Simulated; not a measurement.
System: Pb (space group Fd-3m).

Method: plane-wave DFT, scalar-relativistic PAW made under PBE with cores redone for the functional, no dispersion; the given relaxed cell is scaled uniformly, energy at zero smearing counts from the unscaled cell, pressure at the given Fermi-Dirac smearing is positive in compression. All runs: no spin polarisation.

- wave cutoff: 420 eV
- smearing width: 0.1 eV
- k mesh: 9×9×9

V(given) differs: LDA 39.78 Å³/atom, revPBE 45.49 Å³/atom, BLYP 47.40 Å³/atom.

What does the calculation give for the pressure against V/V(given), with one curve for each functional? The cases: LDA; revPBE; BLYP.

The fitted equilibrium volumes, smallest first, are LDA 39.70, revPBE 45.32, BLYP 47.34 Å³/atom. The fitted bulk moduli, smallest first, are BLYP 20.7, revPBE 22.9, LDA 33.9 GPa. For LDA, the pressure falls from 5.82 GPa at V/V(given) 0.88 to −2.90 GPa at 1.12, and changes sign near 1.00. For revPBE, the pressure falls from 3.87 GPa at V/V(given) 0.88 to −1.97 GPa at 1.12, and changes sign near 1.00.

LDA:
| V/V(given) | pressure (GPa) |
| --- | --- |
| 0.88 | 5.82 |
| 0.92 | 3.40 |
| 0.96 | 1.49 |
| 1.00 | −0.01 |
| 1.04 | −1.21 |
| 1.08 | −2.15 |
| 1.12 | −2.90 |

revPBE:
| V/V(given) | pressure (GPa) |
| --- | --- |
| 0.88 | 3.87 |
| 0.92 | 2.26 |
| 0.96 | 0.98 |
| 1.00 | −0.03 |
| 1.04 | −0.83 |
| 1.08 | −1.47 |
| 1.12 | −1.97 |

BLYP:
| V/V(given) | pressure (GPa) |
| --- | --- |
| 0.88 | 3.59 |
| 0.92 | 2.12 |
| 0.96 | 0.95 |
| 1.00 | 0.03 |
| 1.04 | −0.70 |
| 1.08 | −1.29 |
| 1.12 | −1.75 |

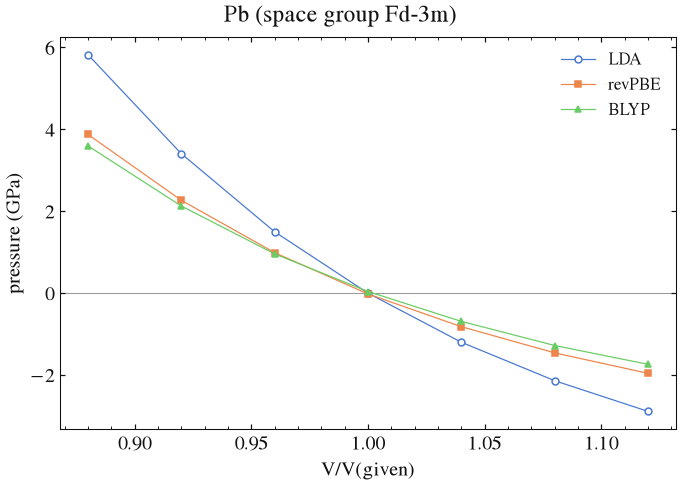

Run times: 21 timed runs behind this (inputs of 2 atoms) took 1 to 3.2 s of wall time each (median 2 s), on 2 threads of Arm Neoverse V1 or Intel Xeon 6975P-C (Granite Rapids), where recorded. Of these: revPBE equation of state (7 runs), 1 to 1.4 s each; BLYP equation of state (7 runs), 1.9 to 3 s each. This isn't a like-for-like benchmark. Some hosts were shared, so the times are rough. The program was a development build.
